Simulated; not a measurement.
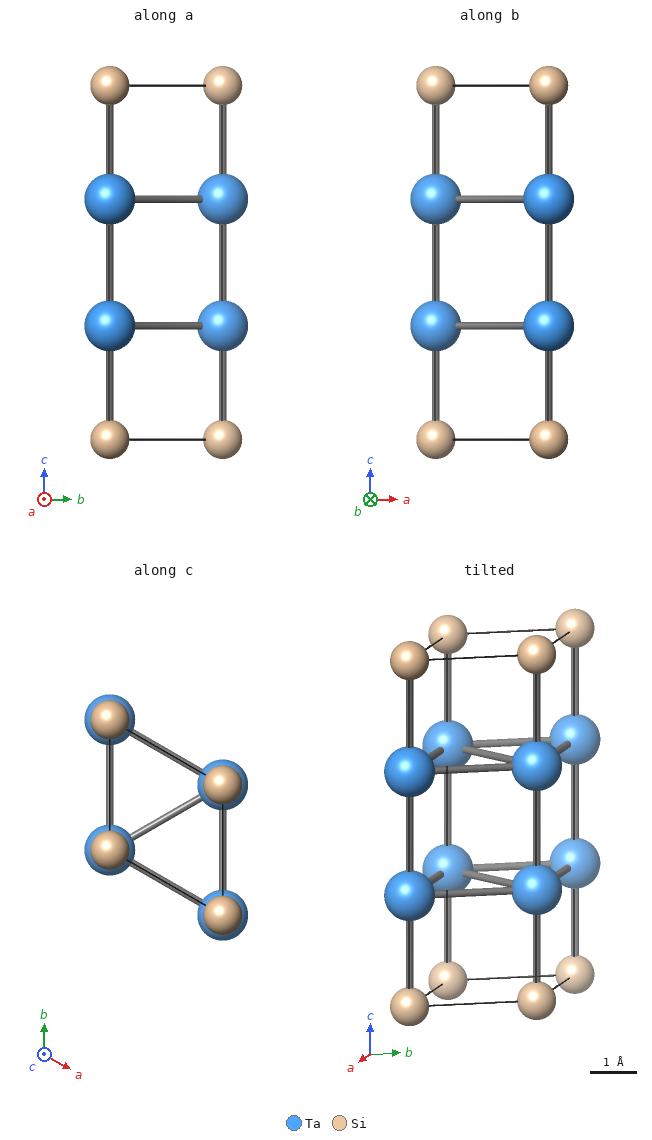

Drawn in the ball-and-stick manner and seen along the a axis, along the b axis, along the c axis and slightly off an axis. The conventional unit cell is outlined; an atom on or near a face, edge or corner is repeated at each equivalent position.

Lattice parameters: a = 2.8833 Å, b = 2.8833 Å, c = 7.8290 Å, α = 90.000°, β = 90.000°, γ = 120.000°.

Question: Put the structure into a CIF in P1 with every atom of the cell, with free fractional coordinates to two decimals.

Answer:
```cif
data_structure
_symmetry_space_group_name_H-M 'P 1'
_symmetry_Int_Tables_number 1
_cell_length_a 2.8833
_cell_length_b 2.8833
_cell_length_c 7.8290
_cell_angle_alpha 90.000
_cell_angle_beta 90.000
_cell_angle_gamma 120.000
_cell_volume 56.37
loop_
_atom_site_label
_atom_site_type_symbol
_atom_site_fract_x
_atom_site_fract_y
_atom_site_fract_z
_atom_site_occupancy
Ta1 Ta 0.00 0.00 0.32 1
Ta2 Ta 0.00 0.00 0.68 1
Si1 Si 0.00 0.00 0.00 1
```

Source of the structure: a random cell made by a generator, so it need not be a real form of the compound. The picture shows the end point of a geometry optimisation with DFT PBE, scalar-relativistic, plane waves, PAW.

The PBE cell relaxation behind this (3 atoms in its input) took 27 s of wall time on one thread of Intel Xeon 6975P-C (Granite Rapids), with a peak memory of 0.47 GiB. Command: `dft run input.yaml --threads 1 --pin off --max-ram 2560MiB --backend cpu --events-out ev --progress --plain --runs-dir out`. The host was shared, so the time is rough. The program was a development build.
